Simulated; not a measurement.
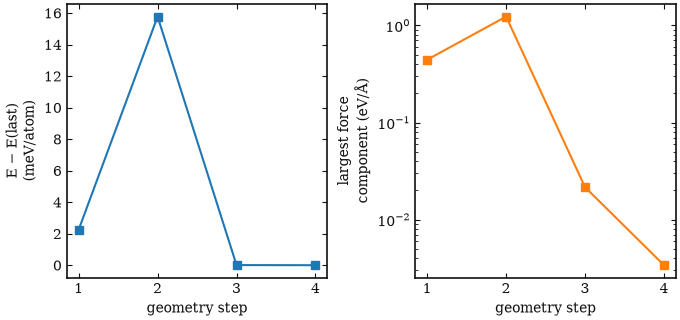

History of a geometry optimisation. The run: ThN (P4/nmm, 4 atoms in the cell; volume × 0.980), by DFT PBEsol, scalar-relativistic, plane waves, PAW; cutoff 420 eV, 8×8×6 k-mesh, Gaussian smearing of 0.05 eV. The volume is held, while cell shape and atoms may move. A closing SCF on a freshly chosen basis isn't drawn.

The optimisation met its thresholds at geometry 4, counting the start as the first. The energy fell by about 2.3 meV/atom from the first step to the last. Step 2 went uphill and was rejected by the line search. The largest force component goes from about 0.44 eV/Å at the start to 3 × 10⁻³ eV/Å at the end, with a peak of 1.2 eV/Å at step 2.

A run of the PBEsol fixed-volume relaxation behind this (4 atoms in its input) needed 16 s (wall time) on 4 threads of Arm Neoverse V1. The host was shared, so the time is rough. The program was a development build.
